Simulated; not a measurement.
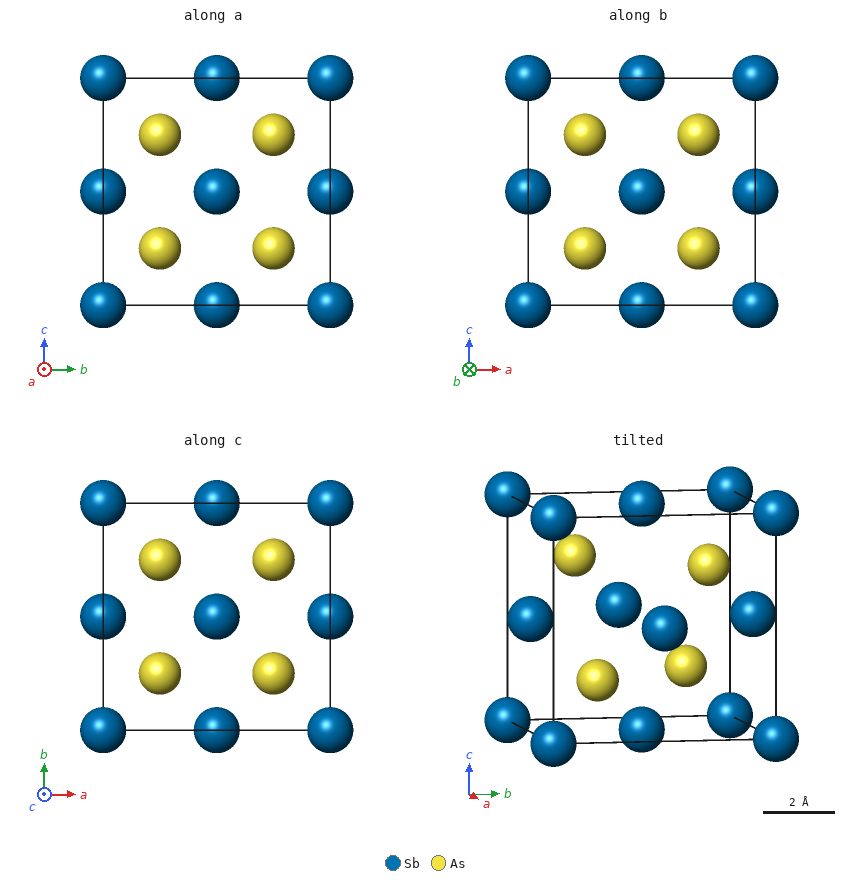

Crystal structure, spheres-only style, seen along the a axis, along the b axis, along the c axis and slightly off an axis. The conventional unit cell is outlined; an atom on or near a face, edge or corner is repeated at each equivalent position.

Lattice parameters: a = 6.430 Å, b = 6.430 Å, c = 6.430 Å, α = 90.00°, β = 90.00°, γ = 90.00°. Put a along x and b in the xy plane.

Express the structure as a POSCAR file.

Answer.
```
Sb As
1.0
     6.430    0.000    0.000
     0.000    6.430    0.000
     0.000    0.000    6.430
Sb As
4 4
Direct
  0.0000 0.0000 0.0000
  0.0000 0.5000 0.5000
  0.5000 0.0000 0.5000
  0.5000 0.5000 0.0000
  0.2500 0.2500 0.7500
  0.2500 0.7500 0.2500
  0.7500 0.2500 0.2500
  0.7500 0.7500 0.7500
```

Source of the structure: a structure type filled with these elements by a generator (whether the compound takes this form wasn't checked). Earlier steps of the study, as a rule a relaxation of our own, may have changed the cell and positions, so they can lie some per cent off the listed ones. It was set up as input for a calculation with the program.

The PBE phonon run behind this was stopped at its time limit after 65 s of wall time on one thread of Arm Neoverse V2, with a peak memory of 0.8 GiB. Launch command: `dft run input.yaml --threads 1 --pin off --max-ram 1228MiB --backend cpu --events-out ev --progress --plain --runs-dir out`. The host was shared with other jobs. The program was a development build.
